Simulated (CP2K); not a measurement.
## Energy of AgAu along an even scaling of the cell

System: AgAu (2 atoms in the cell).
Method: Kohn-Sham DFT of a periodic cell, PBE, GTH-PBE with UZH-TZVP basis, no spin polarisation (CP2K 2026.2).

The 6 runs differ only in the geometry, by an even scaling of the cell at fixed fractional positions. The structure was built on a prototype by a generator; it need not be a known phase.

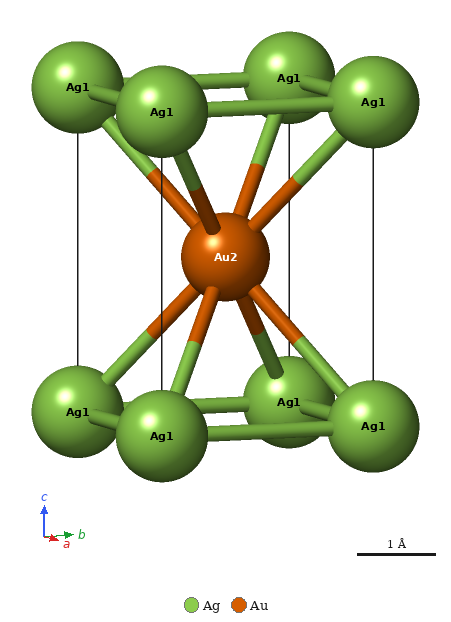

Figure 1. The structure of run 4 (ball-and-stick view of the cell of the calculation, seen slightly off an axis; atoms are numbered from 1 in the order of the input). An atom can appear more than once, as a periodic image.

### Input of run 4
```
&GLOBAL
  PROJECT agau_eos
  RUN_TYPE ENERGY_FORCE
  PRINT_LEVEL LOW
&END GLOBAL
&FORCE_EVAL
  METHOD QS
  STRESS_TENSOR ANALYTICAL
  &DFT
    BASIS_SET_FILE_NAME BASIS_MOLOPT_UZH
    POTENTIAL_FILE_NAME POTENTIAL_UZH
    WFN_RESTART_FILE_NAME previous-RESTART.kp
    &MGRID
      CUTOFF 600
      REL_CUTOFF 60
      NGRIDS 4
    &END MGRID
    &QS
      METHOD GPW
      EPS_DEFAULT 1.0E-9
    &END QS
    &KPOINTS
      SCHEME MONKHORST-PACK 9 9 6
      GAMMA_CENTERED T
      SYMMETRY T
      SYMMETRY_BACKEND SPGLIB
    &END KPOINTS
    &SCF
      SCF_GUESS RESTART
      EPS_SCF 1.0E-6
      MAX_SCF 100
      ADDED_MOS 16
      CHOLESKY OFF
      EPS_EIGVAL 1.0E-7
      &DIAGONALIZATION ON
        ALGORITHM STANDARD
      &END DIAGONALIZATION
      &MIXING ON
        METHOD BROYDEN_MIXING
        ALPHA 0.4
        BETA 1.5
        NBUFFER 8
      &END MIXING
      &SMEAR ON
        METHOD FERMI_DIRAC
        ELECTRONIC_TEMPERATURE 580.23
      &END SMEAR
    &END SCF
    &XC
      &XC_FUNCTIONAL PBE
      &END XC_FUNCTIONAL
    &END XC
    &PRINT
      &KPOINTS ON
      &END KPOINTS
      &MULLIKEN ON
      &END MULLIKEN
      &MO ON
        ENERGIES T
        OCCUPATION_NUMBERS T
        &EACH
          QS_SCF 0
        &END EACH
        ADD_LAST NUMERIC
      &END MO
    &END PRINT
  &END DFT
  &SUBSYS
    &CELL
      A 2.9373250665 0.0000000000 0.0000000000
      B 0.0000000000 2.9373250665 0.0000000000
      C 0.0000000000 0.0000000000 4.2172659742
      PERIODIC XYZ
    &END CELL
    &COORD
      Ag  0.0000000000 0.0000000000 0.0000000000
      Au  1.4686625333 1.4686625333 2.1086329871
    &END COORD
    &KIND Ag
      BASIS_SET TZVP-MOLOPT-PBE-GTH-q11
      POTENTIAL GTH-PBE-q11
    &END KIND
    &KIND Au
      BASIS_SET TZVP-MOLOPT-PBE-GTH-q11
      POTENTIAL GTH-PBE-q11
    &END KIND
    &PRINT
      &ATOMIC_COORDINATES ON
      &END ATOMIC_COORDINATES
      &CELL ON
      &END CELL
    &END PRINT
  &END SUBSYS
  &PRINT
    &FORCES ON
    &END FORCES
    &STRESS_TENSOR ON
    &END STRESS_TENSOR
  &END PRINT
&END FORCE_EVAL
```

Command:
```bash
OMP_NUM_THREADS=1 cp2k.psmp -i agau_eos.inp -o agau_eos.out
```

Run 5 differs from it as follows:
```diff
-      A 2.9373250665 0.0000000000 0.0000000000
-      B 0.0000000000 2.9373250665 0.0000000000
-      C 0.0000000000 0.0000000000 4.2172659742
+      A 2.9563991403 0.0000000000 0.0000000000
+      B 0.0000000000 2.9563991403 0.0000000000
+      C 0.0000000000 0.0000000000 4.2446515855
-      Au  1.4686625333 1.4686625333 2.1086329871
+      Au  1.4781995701 1.4781995701 2.1223257927
```

### Results, with one run withheld

```tsv
run	volume per atom (Å³)	free energy per atom, from the lowest run given (meV)	pressure (GPa)
1	16.766	40.32	10.76
2	17.123	20.30	7.30
3	17.480	7.48	4.27
4	18.193	0.00	−0.69
5	18.550	?	?
6	18.906	11.87	−4.47
```

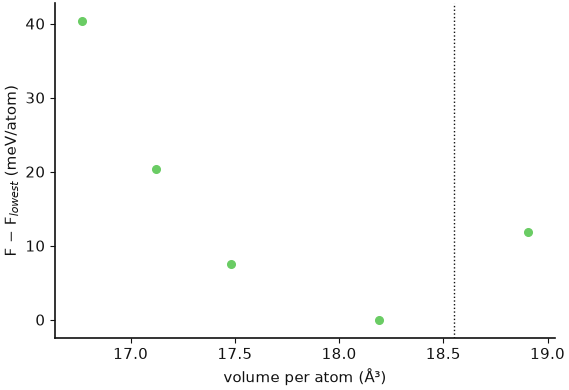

Figure 2. Free energy per atom of the runs given; the dotted line marks run 5.

Fit the runs given and predict run 5.

A cubic polynomial in V^(−2/3) (the Birch–Murnaghan form), fitted to the 5 runs given, misses them by under 0.01 meV per atom. With x = V^(−2/3) − 0.14743 Å⁻², it reads F = 3.3728 + 3200.2 x + 7.1821e+05 x² + 4.27e+06 x³ (meV per atom). At run 5 it gives 3.84 meV per atom, and the run itself gives 3.84. The slope of the fit gives a pressure −dF/dV of −2.71 GPa there, and the run prints −2.71 GPa. The fit has its minimum at 18.082 Å³ per atom, where V d²F/dV² gives 114 GPa. Cell shape and fractional positions are held, so this is the stiffness under even scaling; the relaxed bulk modulus wasn't computed.

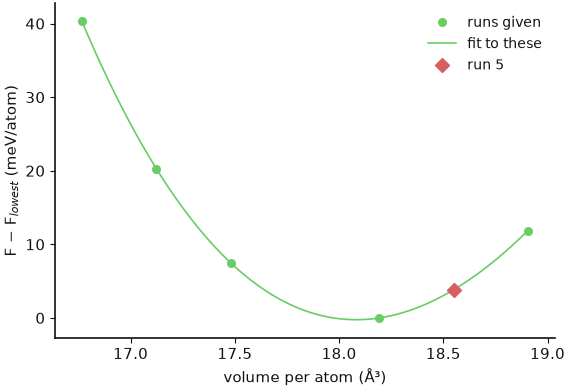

Figure 3. The fit and the withheld run.

### Some lines of the output (run 5)
```
[...]
 CELL| Volume [angstrom^3]:                                            37.099511
 CELL_REF| Volume [angstrom^3]:                                        37.099511
                        Smear method:                                FERMI_DIRAC
  Step     Update method      Time    Convergence         Total energy    Change
  Fermi energy:                                                 0.29047742625867
  Total energy:                                               -70.27553849511970
  Total energy (extrapolated to T->0):                        -70.27545310572361
 MO| E(Fermi):            0.290477 a.u.          7.904293 eV
```

Notes: Spin–orbit coupling is left out, which matters for Au.

Run times: 6 timed runs behind this (PBE single point; inputs of 2 atoms) took 87 s to 1.8 min of wall time each (median 1.7 min), on one thread of Arm Neoverse V2. The hosts were shared with other jobs.
